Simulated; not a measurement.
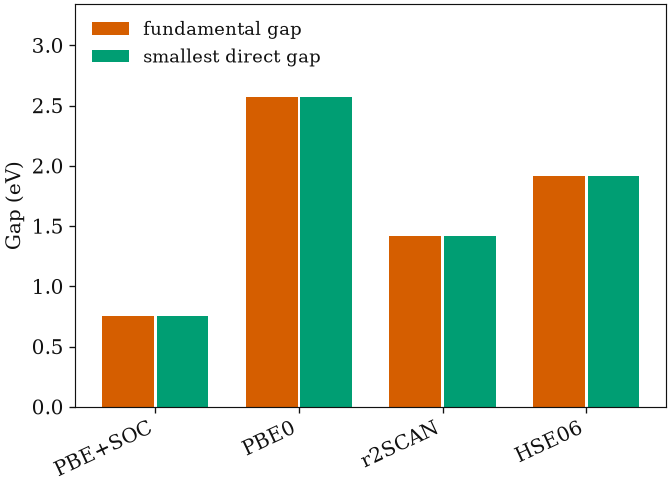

Gaps of Zn2TeS, space group P-4m2 (No. 115), 4 atoms in the cell, at several levels of theory on one cell (plane waves and PAW; edges over the mesh and the special points).

How does the gap depend on the level, and does its kind change?

Answer. In rising order: PBE+SOC 0.75 eV, r2SCAN 1.42 eV, HSE06 1.92 eV and PBE0 2.57 eV. It is direct at every level.

Timing: 4 timed runs behind this (inputs of 4 atoms) needed 5 to 56 s of wall time each, on 2 threads (processor not recorded). The program was a development build.
